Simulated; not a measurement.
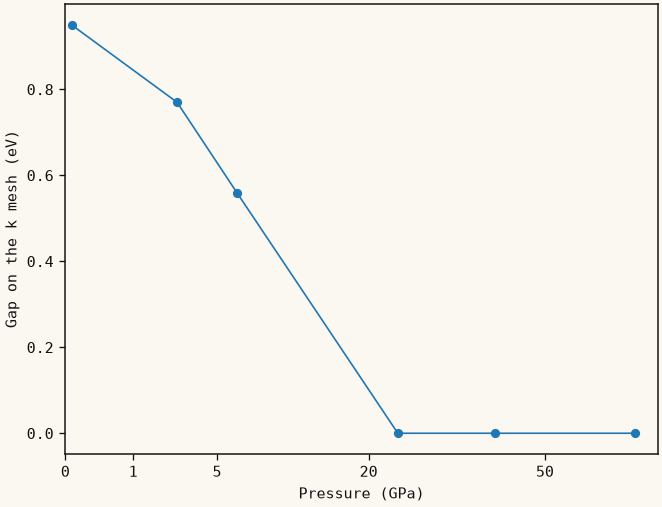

Smallest gap on the k mesh (the pressure axis goes as the square root).

System: zincblende PbS, space group F-43m, 2 atoms in the primitive cell; at the first point, cubic a = 6.601 Å, relaxed at zero pressure beforehand. The cell is squeezed uniformly and kept in this structure, whether or not it stays the stable one. r2SCAN, all-electron LAPW, no spin polarisation, no spin-orbit coupling, 12×12×12 k mesh.

How does the gap change along the series?

Answer. The gap falls from 0.95 eV at 0 GPa to 0.56 eV at 6 GPa and closes on the mesh between 6 GPa and 24 GPa.

| pressure | gap (eV) | V/V0 |
| --- | --- | --- |
| 0 GPa | 0.95 | 1.00 |
| 2.7 GPa | 0.77 | 0.94 |
| 6 GPa | 0.56 | 0.88 |
| 24 GPa | none | 0.72 |
| 40 GPa | none | 0.64 |
| 71 GPa | none | 0.55 |

The usual form of PbS is rocksalt. Spin-orbit coupling is left out, which matters for Pb.

Cost: 6 timed runs behind this (inputs of 2 atoms) needed 41 to 65 s of wall time each (median 46 s), on one thread of Arm Neoverse V2. The hosts were shared with other jobs. The program was a development build.
